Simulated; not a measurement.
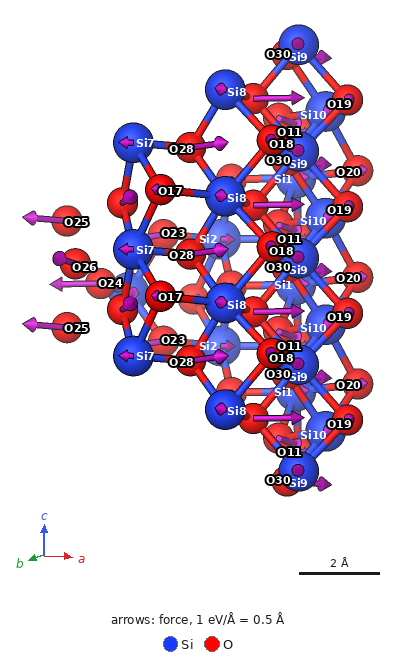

Starting geometry of a wire of composition SiO$_{2}$ with the computed forces as purple arrows. The picture is a ball-and-stick view of the atoms within 5.8 Å of the atom that moves most (axes of the 3 repeat of the cell, with the vacuum cut short), seen from a free direction.

Case: (5,5) tube.

Method: DFT PBE, scalar-relativistic, plane waves, PAW. Set-up: plane-wave cutoff 420 eV; k-point mesh 1 × 1 × 17; occupations gaussian; smearing width 0.05 eV; no spin polarisation; cell relaxed at fixed a, b, alpha, beta, gamma; force threshold 0.02 eV/Å; at most 45 steps.

Q: Is this structure relaxed? If not, where do the atoms go?

A: It isn't relaxed: the largest force vector, on O atoms, is 2.61 eV/Å. The final displacements follow the starting forces only in part (cosine between the two patterns 0.59). Over 11 accepted moves (13 points after the start) the energy falls by 15.116 eV per cell of the calculation. Largest force component: 2.6 eV/Å at the start, 0.0018 eV/Å at the end. The SCF was repeated twice at an unchanged geometry on a basis and grid sized afresh for the cell, which shifted the energy by 38.6 meV per cell of the calculation at most. The largest moves relative to the layer's centre, 1.03 Å, are those of O atoms. By element the largest moves are O 1.03 Å, Si 0.97 Å. Along the periodic axis the drawn cell goes c 8.095 → 7.767 Å (−4.1 %). Among the contacts that change: O–Si 1.954 → 3.031 Å, Si–Si 2.665 → 3.123 Å, O–Si 1.847 → 1.672 Å, O–Si 1.625 → 1.736 Å. Near contacts open: O–Si (1.95 → 3.03 Å). Among the angles between lasting bonds that change: Si–O–Si 103.6° → 121.1°, O–Si–O 80.6° → 97.3°, O–Si–O 87.0° → 101.7°. Cost: 3.1 min on 8 threads of Intel(R) Xeon(R) 6975P-C (Granite Rapids), with other jobs on the host, peak memory 4.3 GiB.
